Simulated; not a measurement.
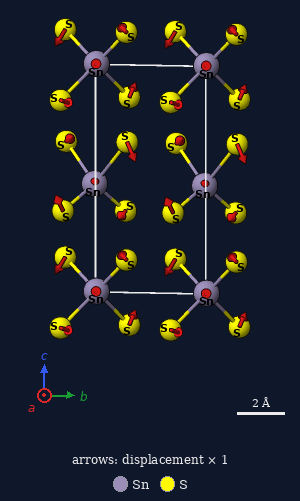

This is a relaxation of a crystal of SnS₄ (a generated structure, set up in P1) (coarse preliminary run). The starting structure is drawn; red arrows show the displacements (the part carried along by the change of the cell is left out), at their true length.

Style: ball-and-stick. Shown: the cell of the calculation, along the a axis.

These are results of DFT PBE, scalar-relativistic, plane waves, PAW, not measurements. Set-up: plane-wave cutoff 420 eV; k-point mesh 4 × 4 × 2; occupations gaussian; smearing width 0.2 eV; no spin polarisation; cell and atoms relaxed; force threshold 0.025 eV/Å; at most 60 steps.

Question: Which element moves most?

Answer: Sulfur: up to 1.04 Å, against 0.73 Å for tin.

Question: What did the optimiser do to the structure, and how much energy did it gain?

Answer: An S atom moves most relative to the cell: 1.04 Å along [1 1 −1]. Largest moves by element: S 1.04 Å, Sn 0.73 Å. The drawn cell changes as follows: a 4.894 → 5.604 Å (+14.5 %), b 4.720 → 4.953 Å (+4.9 %), c 9.759 → 10.262 Å (+5.2 %), α 91.1° → 90.0°, β 89.5° → 89.8°, γ 89.6° → 90.1°; the volume changes by +26.4 %. Some distances before and after: S–S 2.706 → 4.387 Å, S–S 3.618 → 2.054 Å, S–S 3.440 → 2.054 Å, S–S 3.361 → 2.089 Å. New near contacts form, among them: S–S (3.29 → 2.09 Å), S–S (3.36 → 2.09 Å), S–S (3.44 → 2.05 Å), S–S (3.62 → 2.05 Å). Among the angles between lasting bonds that change: S–Sn–S 95.4° → 113.8°, S–Sn–S 103.2° → 116.2°, S–Sn–S 114.4° → 102.7°. The space group, which depends on the tolerance, stays P1 (No. 1). The energy falls by 836 meV per atom in 19 accepted moves (20 points after the start). Largest force component: 3.7 eV/Å at the start, 0.014 eV/Å at the end. Pressure: 3.21 GPa at the start and 0.08 GPa at the end. The SCF was repeated once at an unchanged geometry on a basis and grid sized afresh for the cell, which shifted the energy by 2.3 meV per atom at most.

The PBE cell relaxation behind this (10 atoms in its input) needed 6.1 min on one thread of Arm Neoverse V2, with a peak memory of 0.52 GiB. Launch command: `dft run input.yaml --threads 1 --pin off --max-ram 2560MiB --backend cpu --events-out ev --progress --plain --runs-dir out`. The host was shared with other jobs. The program was a development build.
